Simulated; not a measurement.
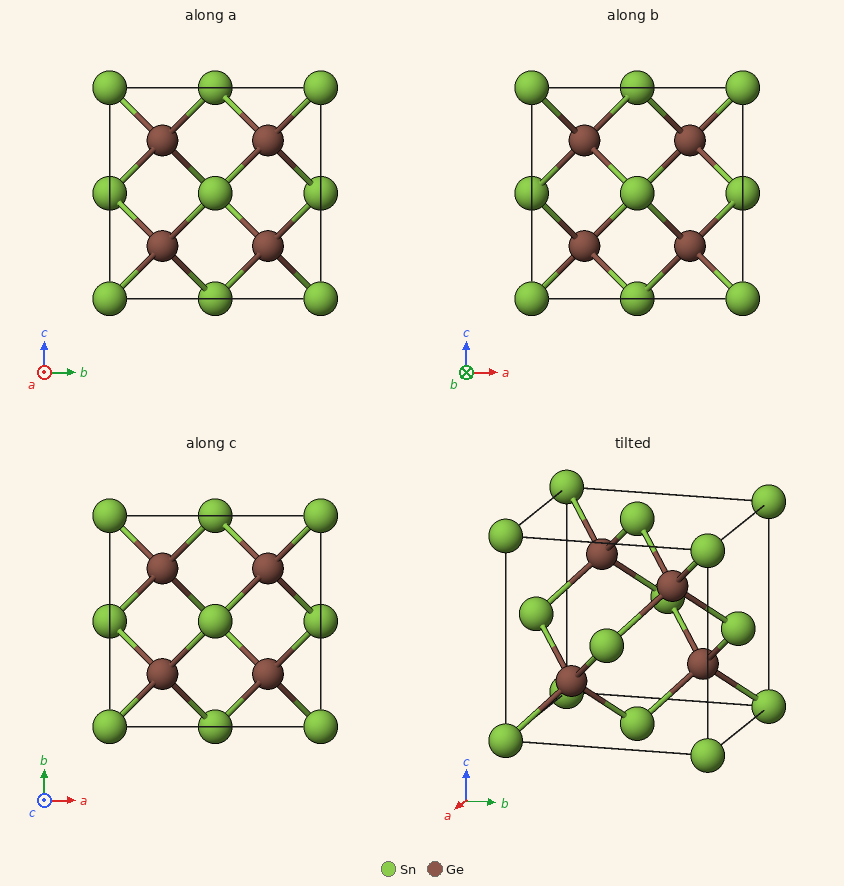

The image is a ball-and-stick drawing of a crystal, viewed along the a axis, along the b axis, along the c axis and slightly off an axis. The parallelepiped is the conventional unit cell.

Lattice parameters: a = 6.0202 Å, b = 6.0202 Å, c = 6.0202 Å, α = 90.000°, β = 90.000°, γ = 90.000°.

> Record the structure as a CIF with its space group and independent sites.

```cif
data_structure
_symmetry_space_group_name_H-M 'F -4 3 m'
_symmetry_Int_Tables_number 216
_cell_length_a 6.0202
_cell_length_b 6.0202
_cell_length_c 6.0202
_cell_angle_alpha 90.000
_cell_angle_beta 90.000
_cell_angle_gamma 90.000
_cell_volume 218.19
loop_
_atom_site_label
_atom_site_type_symbol
_atom_site_symmetry_multiplicity
_atom_site_Wyckoff_symbol
_atom_site_fract_x
_atom_site_fract_y
_atom_site_fract_z
_atom_site_occupancy
Sn1 Sn 4 a 0.0000 0.0000 0.0000 1
Ge1 Ge 4 d 0.2500 0.2500 0.7500 1
```

Provenance: a structure type filled with these elements by a generator (whether the compound takes this form wasn't checked). Earlier steps of the study may have refined or changed the cell and positions. A calculation with the program used it as input.

Timing: the PBEsol single point behind this (2 atoms in its input) needed 13 s of wall time on one thread of Arm Neoverse N1. The command was `dft run input.yaml --threads 1 --pin off --max-ram 1228MiB --backend cpu --events-out ev --progress --plain --runs-dir out`. The host was shared, and the program was a development build.
